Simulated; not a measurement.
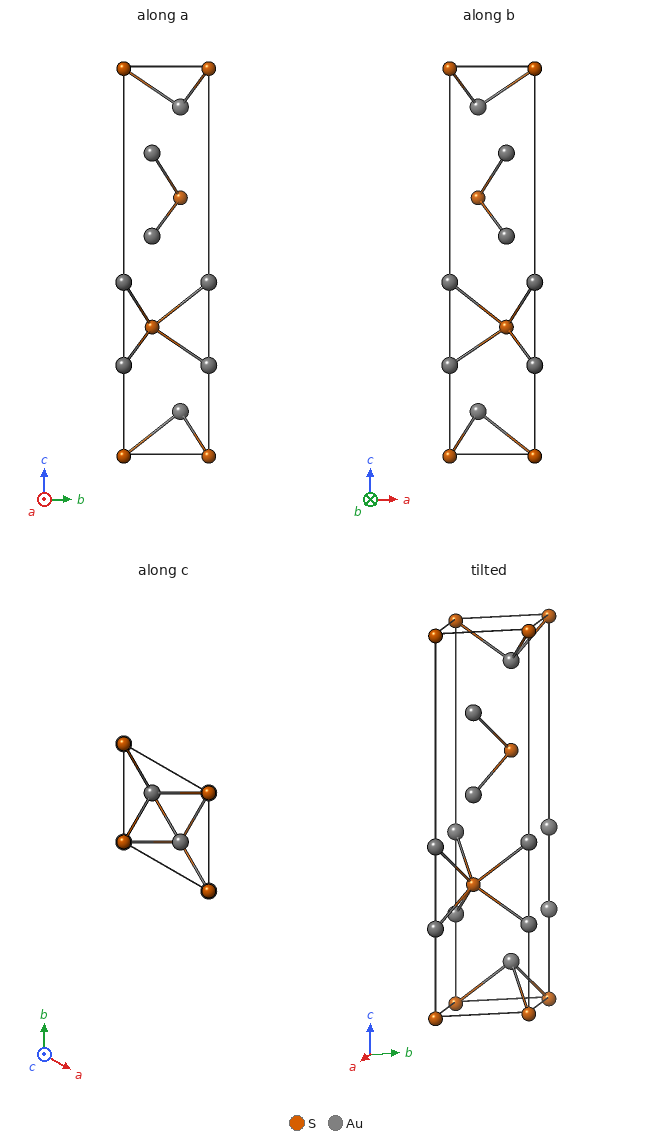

The crystal in a ball-and-stick representation, seen along the a axis, along the b axis, along the c axis and slightly off an axis. The conventional unit cell is drawn as a box.

Lattice parameters: a = 3.714 Å, b = 3.714 Å, c = 14.666 Å, α = 90.00°, β = 90.00°, γ = 120.00°. Put a along x and b in the xy plane.

> Write down what is shown as a POSCAR file, with free fractional coordinates to two decimals.

```
S Au
1.0
     3.714    0.000    0.000
    -1.857    3.216    0.000
     0.000    0.000   14.666
S Au
3 6
Direct
  0.6667 0.3333 0.33
  0.3333 0.6667 0.66
  0.00 0.00 0.99
  0.3333 0.6667 0.11
  0.00 0.00 0.23
  0.00 0.00 0.44
  0.6667 0.3333 0.56
  0.6667 0.3333 0.78
  0.3333 0.6667 0.90
```

It goes back to a structure type filled with these elements by a generator (whether the compound takes this form wasn't checked). Earlier steps of the study, as a rule a relaxation of our own, may have changed the cell and positions, so they can lie some per cent off the listed ones. It was the input of a calculation with the program.

Time and hardware: the PBE single point behind this (3 atoms in its input) needed 33 s of wall time on one thread of Intel Xeon at 2.5 GHz (Skylake/Cascade Lake), with a peak memory of 0.41 GiB. The host was shared with other jobs. The program was a development build.
